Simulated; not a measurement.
## Si$_{3}$C: single-point calculation

The run: single-point calculation of Si$_{3}$C (P-4m2, 4 atoms in the cell). Method and program: DFT, PBE, plane waves, PAW, no spin polarisation.

The structure was built on a prototype by a generator. The geometry comes from this level: r2SCAN. It belongs to a series of runs on one base structure; here: scf.convergence.dr2_threshold = 1e-12. Figures and captions count atoms from 1; the log counts them from 0 in places.

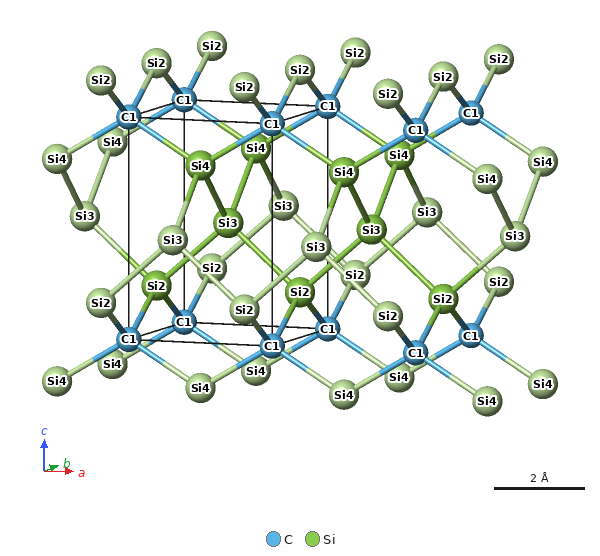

**Figure 1.** The structure (ball-and-stick view of the cell of the calculation, repeated 2 × 1 × 1, seen slightly off an axis; neighbours outside the cell are drawn fainter; atoms are numbered from 1 in the order of the input). Near neighbours in the crystal (not all of them lie inside the picture): C has 4 Si at 1.99 Å; Si has 2 C at 1.99 Å and 2 Si at 2.27 Å; Si has 4 Si at 2.27 Å.

Results in brief:

- outcome: converged
- space group (tolerance 0.01 Å): P-4m2 (115)
- electrons treated: 16
- free energy: −2157.2430 eV
- Fermi energy: 8.481 eV
- band gap: none (metallic)
- pressure: 1.66 GPa
- largest force (length of the vector): 0.281 eV/Å
- hardware: 4 threads of an Arm (aarch64) CPU, shared host
- wall time: 1.5 s (CPU time 5 s)
- peak memory: 0.33 GiB

Settings noted for this run: scf.convergence.dr2_threshold = 1e-12.

Input:
```yaml
crystal:
  lattice:
    - [3.4318102017, 0.0, 0.0]
    - [0.0, 3.4318102017, 0.0]
    - [0.0, 0.0, 5.0004336163]
  atoms:
    - { symbol: C, position: [0.0, 0.0, 0.0] }
    - { symbol: Si, position: [0.0, 0.5, 0.2031984776] }
    - { symbol: Si, position: [0.5, 0.5, 0.5] }
    - { symbol: Si, position: [0.5, 0.0, 0.7968015224] }
kpoints:
  mp_grid: { grid: [6, 6, 4] }
hamiltonian:
  xc: pbe
scf:
  occupations: { method: fermi_dirac, width: 0.02 }
  n_extra_bands: 5
  convergence: { dr2_threshold: 1.0e-12 }
  max_iter: 66
output:
  forces: true
  stress: true
  eigenvalues: true
```

Launch command:
```bash
dft run input.yaml --threads 4 --pin off --max-ram 3686MiB --backend cpu --events-out ev --progress --plain --runs-dir out
```

Log:
```
scf.n_extra_bands = 5 over 8 filled bands (N_el = 16.0): the run solves 13 bands
Engine: dft, aarch64-unknown-linux-gnu
Pseudopotentials: kind: paw
Pseudopotential: C, paw, valence charge 4, recommended cutoff 420 eV (normal), C.paw
Pseudopotential: Si, paw, valence charge 4, recommended cutoff 420 eV (normal), Si.paw
Functional definition: PBE
  parameter kappa = 0.804
  parameter beta = 0.06672455060314922
  exchange = pbe_x(kappa = kappa, mu = beta*pi^2/3)
  correlation = pbe_c(beta = beta)
Crystal: 4 atoms, lattice volume = 58.892 Å³
Basis set: ecut = 420 eV, 1141 PW (Γ), exchange–correlation on 48×48×72 points (8 copies of the dense FFT grid, shifted against one another)
Bands: 13, of which v1, the nominal top of the filled ones, is band 8 counted from 1 (7 counted from 0)
Symmetry: 8 space group operations
Space group: P-4m2 (ITA 115), of the structure as read, at distance tolerance 3.9e-5 Å
k-points: 30 of 144 (time reversal used)
Non-local potential: C, projectors of the file, l = 0: 2, l = 1: 2, l = 2: 1
Non-local potential: Si, projectors of the file, l = 0: 2, l = 1: 2, l = 2: 2
PAW form: soft (Blöchl's): semilocal exchange-correlation on the pseudo side does not see the compensation charge
PAW one-centre angular grid: C, 110 points (default); XC on 64 Gauss nodes
PAW one-centre angular grid: Si, 110 points (default); XC on 64 Gauss nodes
Initial density: superposition of atomic densities (neutral atoms: chi_scale 0, normalization atom), corrected by the library's trained network
Initial wavefunctions: pseudopotential atomic-orbital guess
Functional: x = pbe(κ = 0.804, μ = 0.2195149727645171), c = pbe(β = 0.06672455060314922)
SCF iter   1: F=—  HF=-2157.251510 eV  |F-HF|=—  |Δ(HF+E_count)|=         —  Δρ=5.35e-3  dr2=4.17e-2  ethr=1.77e-3  ⟨swp⟩=6.8  Hψ=2847  notcnv=0
preconditioner: auto → none  [insulator: Δε(μ)=0.146 eV  Ē_g=9.656 eV  σ=0.020 eV  W_gap=0.73  n_scr=6 (ndim 8)  ℏωp=19.4 eV  f_vac=0.000  D(μ)=1.06/eV (n_scr^D=2)  ε∞_Penn≈5.0]
SCF iter   2: F=—  HF=-2157.243089 eV  |F-HF|=—  |Δ(HF+E_count)|=   8.42e-3  Δρ=1.26e-3  dr2=1.10e-3  ethr=2.61e-4  ⟨swp⟩=2.3  Hψ=740  notcnv=0  defer=23
SCF iter   3: F=—  HF=-2157.242969 eV  |F-HF|=—  |Δ(HF+E_count)|=   1.21e-4  Δρ=5.02e-4  dr2=1.26e-4  ethr=6.89e-6  ⟨swp⟩=2.5  Hψ=588  notcnv=0  defer=23
SCF iter   4: F=—  HF=-2157.243007 eV  |F-HF|=—  |Δ(HF+E_count)|=   3.77e-5  Δρ=1.33e-4  dr2=6.35e-6  ethr=7.90e-7  ⟨swp⟩=2.7  Hψ=614  notcnv=0  defer=23
SCF iter   5: F=—  HF=-2157.243000 eV  |F-HF|=—  |Δ(HF+E_count)|=   6.46e-6  Δρ=1.77e-5  dr2=1.21e-7  ethr=3.97e-8  ⟨swp⟩=2.9  Hψ=637  notcnv=0  defer=23
SCF iter   6: F=—  HF=-2157.243000 eV  |F-HF|=—  |Δ(HF+E_count)|=   2.21e-7  Δρ=2.37e-6  dr2=2.36e-9  ethr=7.59e-10  ⟨swp⟩=2.0  Hψ=601  notcnv=0  defer=23
SCF iter   7: F=—  HF=-2157.243000 eV  |F-HF|=—  |Δ(HF+E_count)|=   2.55e-9  Δρ=2.29e-7  dr2=3.70e-11  ethr=1.48e-11  ⟨swp⟩=2.0  Hψ=607  notcnv=0  defer=23
SCF iter   8: F=-2157.243000 eV  HF=-2157.243000 eV  |F-HF|=0.00e0  |Δ(HF+E_count)|=  1.50e-11  Δρ=4.35e-8  dr2=8.30e-13  ethr=1.00e-12  ⟨swp⟩=7.5  Hψ=2190  notcnv=0
SCF 1 converged in 8 iterations: F = -2157.243000 eV  dr2 = 8.30e-13
  greatest PAW one-centre occupation: 0.647 electrons in one spin orbital (limit 2), on the Si atom at site 2 (counted from 0), in its partial waves of l = 0
SCF converged after 8 iterations
Free energy (F): -2157.243000 eV
Harris-Foulkes:  -2157.243000 eV  (|F-HF|=0.00e0)
Internal energy: -2157.242103 eV  (E = F + TS)
E sigma→0 (E₀):  -2157.242552 eV
Entropy (-TS):   -0.000897 eV (-0.224 meV/atom)
Fermi energy:    8.480872 eV
--- Per-component energies (eV) ---
  E_band       = 35.124795
  E_kinetic    = 212.737091
  E_local      = -175.517086  (includes V_loc(G=0)·N_el)
  E_nonlocal   = 104.066120
  E_hartree    = 54.590929
  E_xc         = -214.919433
  E_vxc        = -201.612387  (∫ρ·V_xc dr)
  E_paw        = -1637.383943  (= ΣΔE_a)
  E_vpaw       = -13.730818  (= ΣTr[D̂ρ^β])
  E_aug_tail   = 0.000026  (compensation charges beyond the density's cutoff)
  E_ewald      = -500.815807
  E_smearing   = -0.000897  (= −TS)
  E_closure    = -0.000000  (closes the sum)
  Σ components = -2157.243000   (vs F -2157.243000, Δ=0.00e0)
--- Forces (eV/Å), atoms counted from 1 ---
  atom   1  C     -0.00000000     0.00000000     0.00000000
  atom   2  Si     0.00000000    -0.00000000    -0.28139008
  atom   3  Si    -0.00000000     0.00000000     0.00000000
  atom   4  Si     0.00000000    -0.00000000     0.28139008
  max |Σ_I F_I| component: 2.08e-16 eV/Å
--- Stress (GPa, compression-positive) ---
        1.517702       0.000000       0.000000
        0.000000       1.517702       0.000000
        0.000000       0.000000       1.935650
  P = ⅓ Tr σ = 1.6570 GPa (16.570 kbar)
--- Band table (eV; the first three rows and the last of 30) ---
  k-point 0: bands = ["-6.2633", "-1.2455", "-0.1602", "4.0737", "4.0737", "7.5948", "7.6419", "8.6120", "8.6120", "9.6639", "11.8034", "11.8034", "11.8215"]
  k-point 1: bands = ["-6.0643", "-2.6215", "1.6281", "4.1823", "4.1823", "6.2888", "8.0132", "8.0132", "8.3531", "10.0550", "11.1625", "12.7629", "12.7629"]
  k-point 2: bands = ["-5.7959", "-3.4381", "3.4042", "4.3074", "4.3074", "4.7725", "7.5357", "7.5357", "8.9850", "9.8480", "11.9959", "12.0656", "13.8090"]
  k-point 29: bands = ["-3.1518", "0.0460", "0.0460", "0.8919", "3.2391", "3.4527", "3.4527", "3.5579", "11.6113", "12.5397", "12.5397", "12.5857", "13.9984"]
```

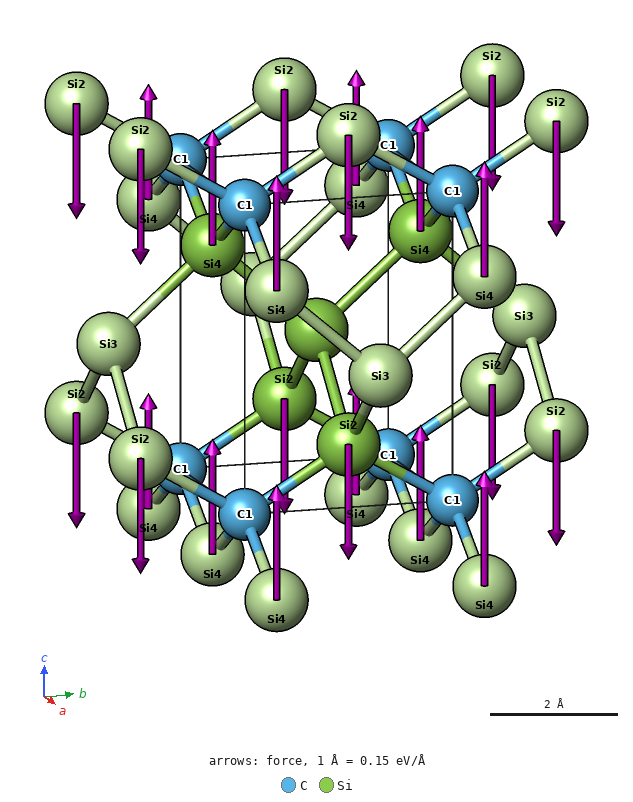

**Figure 2.** Forces on the atoms as pink arrows (ball-and-stick view of the cell of the calculation, seen slightly off an axis; neighbours outside the cell are drawn fainter; atoms are numbered from 1 in the order of the input). The largest act on Si2, Si4 (0.28 eV/Å). The geometry is not a stationary point of this energy.
